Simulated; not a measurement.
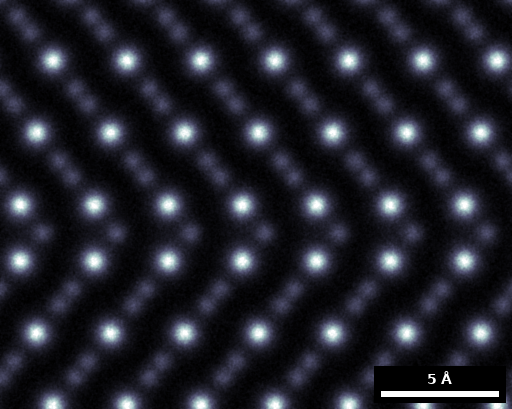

Integrated-DPC-like image of SrO₂ (I4/mmm, No. 139) along [111]. Simulated as the projected potential of neutral atoms (B = 0.3 Å²) blurred by a 0.50 Å probe, the thin-sample limit of integrated differential phase contrast. Shot noise was added.

One planar defect was built into the perfect crystal by geometry alone, without relaxation. Host structure: the input geometry of an electronic-structure calculation (not necessarily at equilibrium).

**Where does the periodic pattern break, and how?**

A twin boundary runs horizontally about 10 Å below the top edge. The part above it is the mirror image of the part below, so slanted rows of columns change direction there; the row on the boundary belongs to both.

Time and hardware: the PBEsol single point behind this (3 atoms in its input) took 11 s on 4 threads of Arm Neoverse N1, with a peak memory of 0.5 GiB. The host was shared, and the program was a development build.
